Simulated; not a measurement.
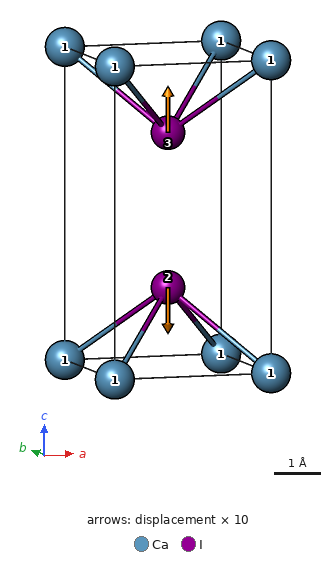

A relaxation of solid CaI₂ (a generated structure, set up in P4/mmm) (coarse preliminary run). The starting structure is drawn; orange arrows show the displacements (the part carried along by the change of the cell is left out), magnified 10 times.

The picture is a ball-and-stick view of the cell of the calculation, seen slightly off an axis.

Computed with an electronic-structure code, DFT PBE+D3(BJ), scalar-relativistic, plane waves, PAW. Set-up: plane-wave cutoff 420 eV; k-point mesh 6 × 6 × 4; occupations gaussian; smearing width 0.1 eV; no spin polarisation; cell and atoms relaxed; force threshold 0.04 eV/Å; at most 70 steps.

Atoms of which element are displaced furthest, and by how much?

Answer. Iodine: up to 0.11 Å, against 0.00 Å for calcium.

What did the optimiser do to the structure, and how much energy did it gain?

Answer. After 4 accepted moves (5 points after the start) the energy has fallen by 248 meV per atom. The largest force component goes from 0.45 to 0.027 eV/Å. Pressure: 11.26 GPa at the start and 0.15 GPa at the end. At 1 point the geometry stayed and the basis and grid were re-selected for the new cell (energy shift of 2.3 meV per atom at most each time). The largest moves relative to the cell, 0.11 Å, are those of I2 and I3. I3 goes along +c. Ca stays in place. The volume changes by +31.2 %, with a = b 3.599 → 3.895 Å (+8.2 %), c 6.919 → 7.751 Å (+12.0 %). Near-neighbour distances that change, for instance: I2–I3 3.420 → 4.041 Å, Ca1–I2 3.088 → 3.321 Å. The space group stays P4/mmm (No. 123).

The PBE+D3(BJ) cell relaxation behind this (3 atoms in its input) took 19 s of wall time on one thread of Intel Xeon 6975P-C (Granite Rapids), with a peak memory of 0.45 GiB. Launch command: `dft run input.yaml --threads 1 --pin off --max-ram 2048MiB --backend cpu --events-out ev --progress --plain --runs-dir out`. The host was shared, so the time is rough. The program was a development build.
